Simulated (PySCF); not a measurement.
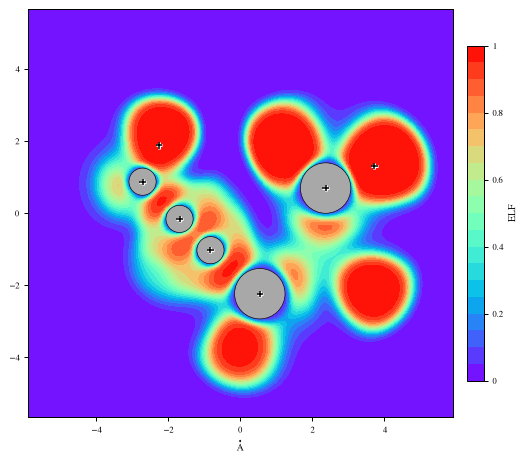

The ELF on a plane through atoms (crosses mark nuclei in the plane; grey discs cover the cores).

These are results of PySCF, DFT single point, gas phase, functional B3LYP, not measurements.

Candidates:
A. C₃H₉AsSi₂ (SMILES CC#C[SiH2][AsH][SiH3])
B. C₂H₄ (SMILES C=C)
C. C₅H₆···Ga (SMILES C1=CCC=C1.[Ga+]) (charge +1)

### Which system is this?

Candidate A: C₃H₉AsSi₂ on the plane of atoms C2, C1 and H8, which holds C, Si and H. C–C (1.22 Å): the ELF peaks at about 0.85 between the atoms: a multiple bond. C–Si (1.83 Å): the ELF peaks at about 0.95 between the atoms; localised, covalent bonding.

Timing: 3 timed runs behind this (inputs of 6 to 15 atoms) needed 2.2 to 32 s of wall time each, on one thread of Arm Neoverse N1 or Arm Neoverse V2. The hosts were shared, so the times are rough.
